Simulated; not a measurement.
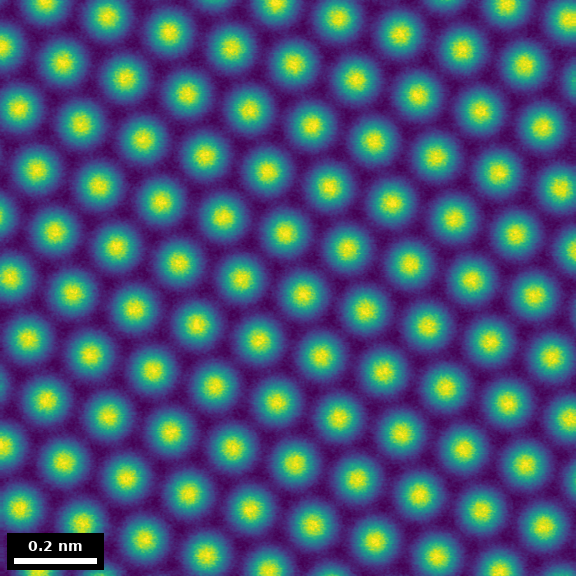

Dark-field STEM-like image of a crystal. Simulated incoherent Z contrast: every atom adds Z^1.7 spread by a probe of 0.84 Å full width; channelling and multiple scattering are left out. The probe carries 15 % of its weight in a tail 2.5 times as wide. Shot noise and a slight drift were added.

Measure the repeat of the pattern.

Answer. The pattern repeats on a hexagonal net with a repeat of 1.6 Å.

What is the plane group of the image?

Answer. p6mm: sixfold points with mirror lines through them.

How many columns does the smallest repeating cell hold, and how many levels of brightness?

Answer. 1 column in the primitive cell of 2.1 Å², all of one brightness.

The crystal is Ru (Fm-3m, No. 225) seen along [111]. Atomic positions: the end point of a relaxation with the program, DFT PBE, scalar-relativistic, plane waves, PAW; the starting structure was generated, so it need not be a known form of this composition.

The PBE cell relaxation behind this took 9.4 s of wall time on one thread (processor not recorded). The program was a development build.
